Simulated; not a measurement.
The coordinates of a crystal:

```cif
data_structure
_symmetry_space_group_name_H-M 'P 1'
_symmetry_Int_Tables_number 1
_cell_length_a 5.7994
_cell_length_b 5.7994
_cell_length_c 5.7994
_cell_angle_alpha 90.000
_cell_angle_beta 90.000
_cell_angle_gamma 90.000
_cell_volume 195.05
loop_
_atom_site_label
_atom_site_type_symbol
_atom_site_fract_x
_atom_site_fract_y
_atom_site_fract_z
_atom_site_occupancy
Tb1 Tb 0.00000 0.00000 0.50000 1
Se1 Se 0.00000 0.00000 0.00000 1
Tb2 Tb 0.00000 0.50000 0.00000 1
Se2 Se 0.00000 0.50000 0.50000 1
Tb3 Tb 0.50000 0.00000 0.00000 1
Se3 Se 0.50000 0.00000 0.50000 1
Tb4 Tb 0.50000 0.50000 0.50000 1
Se4 Se 0.50000 0.50000 0.00000 1
```

Before looking at a picture, describe the arrangement of atoms.

Answer. Its composition is TbSe. Its lattice is face-centred cubic, its space group Fm-3m (No. 225). In terms of structure types, this is rock salt (NaCl type). With Z = 4, the cell contains 4 Tb, 4 Se. Each Tb has six Se in an octahedral arrangement at 2.90 Å. Each Se is bonded to six Tb in an octahedral arrangement at 2.90 Å. The bonds build a three-dimensional framework.

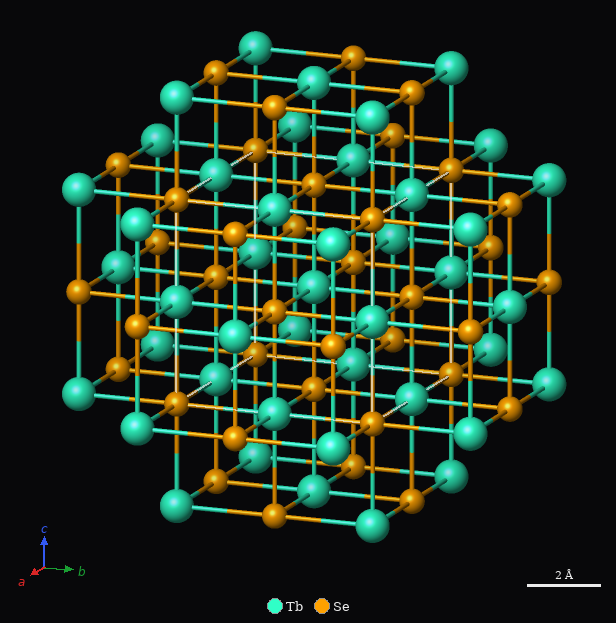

View slightly off an axis, drawn as a ball-and-stick model. The conventional unit cell is drawn as a box. Neighbours across the faces are drawn wherever a bond reaches them. Colours: terbium teal, selenium orange.

The initial geometry was a structure type known for this compound. Earlier steps of the study may have refined or changed the cell and positions. It went into a calculation with the program.

Timing: the PBE+U single point behind this (4 atoms in its input) needed 14 s of wall time on 2 threads of Arm Neoverse V1, with a peak memory of 0.64 GiB. The command was `dft run input.yaml --threads 2 --pin off --max-ram 2662MiB --backend cpu --events-out ev --progress --plain --runs-dir out`. The host was shared with other jobs. The program was a development build.
